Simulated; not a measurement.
System: simple cubic Al, space group Pm-3m, 1 atom in the cell. The cell is scaled at fixed shape and fractional positions; at the middle volume, cubic a = 2.722 Å. Method: PBE, built-in PAW, no spin polarisation, no spin-orbit coupling, 10×10×10 k mesh, 420 eV cutoff, Fermi-Dirac smearing of 0.05 eV.

It is a metal. At 20.16 Å³/atom some levels near the Fermi level are R triple above at +2.85 eV, M single above at +2.18 eV and Γ band bottom at −9.56 eV (named by k point, degeneracy and side).

How does each level move against the Fermi level from 18.95 Å³/atom to 21.37 Å³/atom?

Answer. R triple above goes from +3.04 to +2.67 eV, M single above goes from +2.03 to +2.29 eV and Γ band bottom goes from −9.93 to −9.24 eV. The Fermi level lies 9.93 eV above the band bottom at the smallest volume and 9.24 eV at the largest, a power law of about V^−0.61; free electrons give V^−0.67, and a width of 10.2 eV for 3 electrons an atom at the middle volume, against 9.6 eV here.

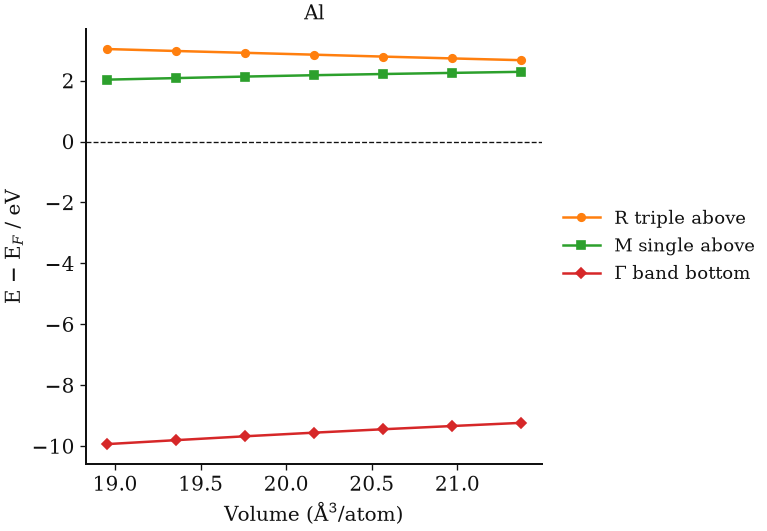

Levels at named k points against volume, from the Fermi level of each run. Each is named by its point, its degeneracy (spin aside) and its side of the Fermi level at the middle volume, where it is the nearest level on that side; the band bottom is the lowest valence level above the core-like shells.

| volume | R triple above (eV) | M single above (eV) | Γ band bottom (eV) |
| --- | --- | --- | --- |
| 18.95 Å³/atom | 3.04 | 2.03 | −9.93 |
| 19.36 Å³/atom | 2.98 | 2.08 | −9.80 |
| 19.76 Å³/atom | 2.92 | 2.13 | −9.68 |
| 20.16 Å³/atom | 2.85 | 2.18 | −9.56 |
| 20.57 Å³/atom | 2.79 | 2.22 | −9.45 |
| 20.97 Å³/atom | 2.73 | 2.26 | −9.34 |
| 21.37 Å³/atom | 2.67 | 2.29 | −9.24 |

The cell was built by a generator and needn't be a form met in nature. The Fermi level is that of this mesh and smearing. The pressure runs from 4 to −3 GPa along the series.

Cost: 7 timed runs behind this (PBE single point) took 0.41 to 0.66 s of wall time each (median 0.44 s), on one thread of Intel Xeon at 2.3 GHz. Launch command: `dft run input.yaml --threads 1 --pin off --max-ram 3584MiB --backend cpu --events-out ev --progress --plain --runs-dir out`. The hosts were shared, and the program was a development build.
